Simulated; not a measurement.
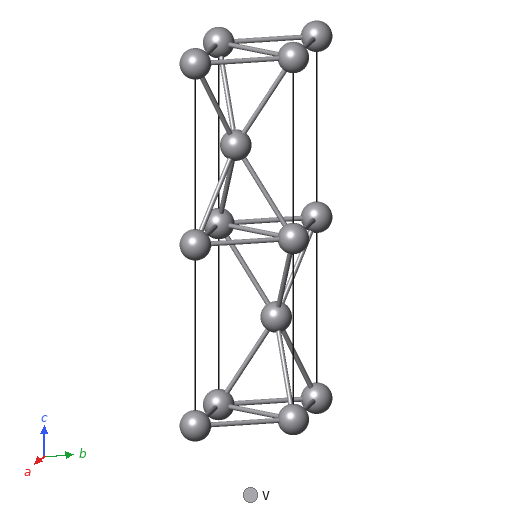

System: V, space group P6_3/mmc (No. 194). The picture shows the conventional cell.

Starting cell:
```cif
data_structure
_symmetry_space_group_name_H-M 'P 1'
_symmetry_Int_Tables_number 1
_cell_length_a 2.6307
_cell_length_b 2.6307
_cell_length_c 9.5298
_cell_angle_alpha 90.000
_cell_angle_beta 90.000
_cell_angle_gamma 120.000
_cell_volume 57.12
loop_
_atom_site_label
_atom_site_type_symbol
_atom_site_fract_x
_atom_site_fract_y
_atom_site_fract_z
_atom_site_occupancy
V1 V 0.00000 0.00000 0.00000 1
V2 V 0.00000 0.00000 0.50000 1
V3 V 0.33333 0.66667 0.25000 1
V4 V 0.66667 0.33333 0.75000 1
```

One of the inputs:
```
crystal:
  lattice:
    - [2.5951749223, 0.0, 0.0]
    - [-1.2975874612, 2.24748741, 0.0]
    - [0.0, 0.0, 9.4009866941]
  atoms:
    - { symbol: V, position: [0.0, 1.0, 0.0] }
    - { symbol: V, position: [0.0, 1.0, 0.5] }
    - { symbol: V, position: [0.3333333333, 0.6666666667, 0.25] }
    - { symbol: V, position: [0.6666666667, 0.3333333333, 0.75] }
hamiltonian:
  xc: blyp
  pseudopotentials:
    kind: paw
    paw:
      V: "pseudopotentials/V.paw"
basis:
  ecutwfc: 420
  fft_grid_basis: typed
kpoints:
  mp_grid: { grid: [15, 15, 4], shift: [0, 0, 0] }
magnetization:
  spin_polarized: false
scf:
  occupations: { method: fermi_dirac, width: 0.1 }
  lower_state_search: "off"
output:
  stress: true
  write_density: true
  write_potential: true
  elf: true
  volumetric_format: npy
```

How it was computed, with an electronic-structure code: plane-wave DFT, scalar-relativistic PAW made under PBE with cores redone for the functional, no dispersion; the given relaxed cell is scaled uniformly, energy at zero smearing counts from the unscaled cell, pressure at the given Fermi-Dirac smearing is positive in compression. Level: BLYP, no spin polarisation.

- wave cutoff: 420 eV
- smearing width: 0.1 eV
- k mesh: 15×15×4

V(given) is 14.28 Å³/atom.

Describe the result: the energy change per atom and pressure against V/V(given). The V/V(given) takes the values 0.88, 0.92, 0.96, 1.00, 1.04, 1.08, 1.12.

A third-order Birch–Murnaghan fit gives V0 = 14.25 Å³/atom, B0 = 160 GPa and B′ = 3.9. The energy change per atom is 122 meV at V/V(given) 0.88 and 88 meV at 1.12; the lowest computed point is at V/V(given) 1.00 (0 meV). The pressure falls from 26.06 GPa at V/V(given) 0.88 to −14.28 GPa at 1.12, and changes sign near 1.00.

```json
{"V/V(given)": "0.88", "energy change per atom (meV)": "122", "pressure (GPa)": "26.06"}
{"V/V(given)": "0.92", "energy change per atom (meV)": "50", "pressure (GPa)": "15.64"}
{"V/V(given)": "0.96", "energy change per atom (meV)": "11", "pressure (GPa)": "7.08"}
{"V/V(given)": "1.00", "energy change per atom (meV)": "0", "pressure (GPa)": "0.06"}
{"V/V(given)": "1.04", "energy change per atom (meV)": "12", "pressure (GPa)": "-5.71"}
{"V/V(given)": "1.08", "energy change per atom (meV)": "42", "pressure (GPa)": "-10.42"}
{"V/V(given)": "1.12", "energy change per atom (meV)": "88", "pressure (GPa)": "-14.28"}
```

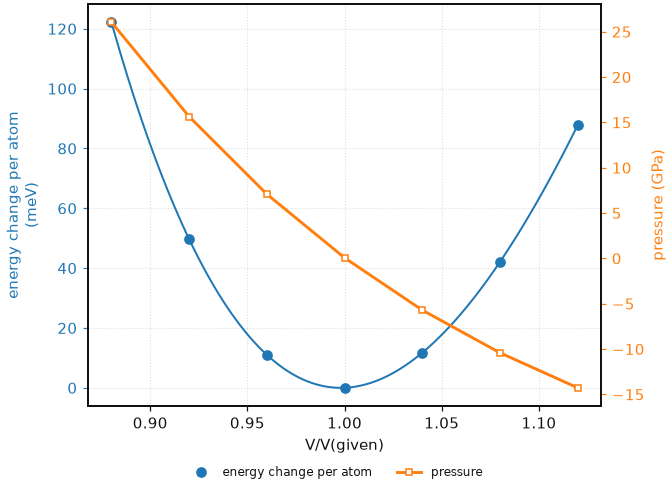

Cost: 7 timed runs behind this (BLYP equation of state; inputs of 4 atoms) needed 4.6 to 6.5 s of wall time each (median 5.1 s), on 2 threads of Intel Xeon Platinum 8259CL (Skylake/Cascade Lake). The hosts were shared, so the times are rough. The program was a development build.
